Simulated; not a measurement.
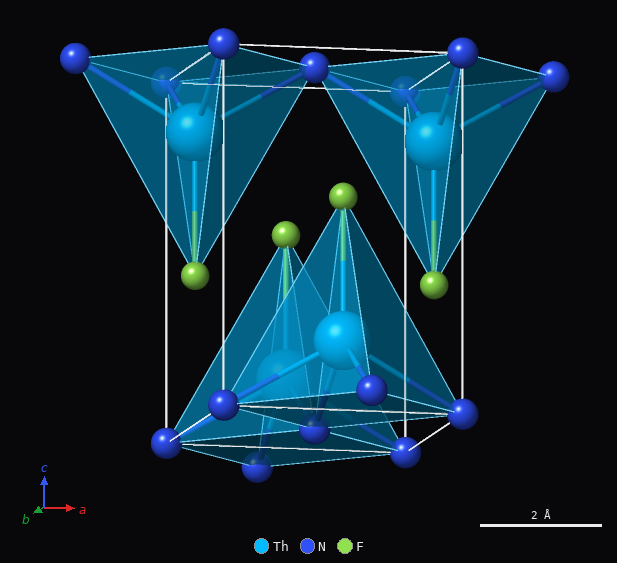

An orthographic polyhedral view of the structure, from a general direction. The lines enclose the conventional unit cell; boundary atoms appear with their images. A few atoms beyond the faces are included.

ThNF, space group P4/nmm (No. 129), a = 4.07 Å, b = 4.07 Å, c = 6.05 Å, α = 90.00°, β = 90.00°, γ = 90.00°.

Level of theory: DFT PBE, scalar-relativistic, plane waves, PAW. Settings were plane waves up to 420 eV, 6×6×4 k-mesh, Gaussian smearing of 0.05 eV, no spin polarisation.

**Does it come out as a metal, or with a gap?**

A semiconductor at this level, with a gap of 2.52 eV on the k-mesh (the true edges may lie between mesh points, so the gap can be somewhat smaller).

Provenance: a structure type filled with these elements by a generator (whether the compound takes this form wasn't checked). It was relaxed at fixed volume with DFT PBE, scalar-relativistic, plane waves, PAW.

The PBE fixed-volume relaxation behind this (6 atoms in its input) took 12 s (wall time) on 4 threads (processor not recorded). The program was a development build.
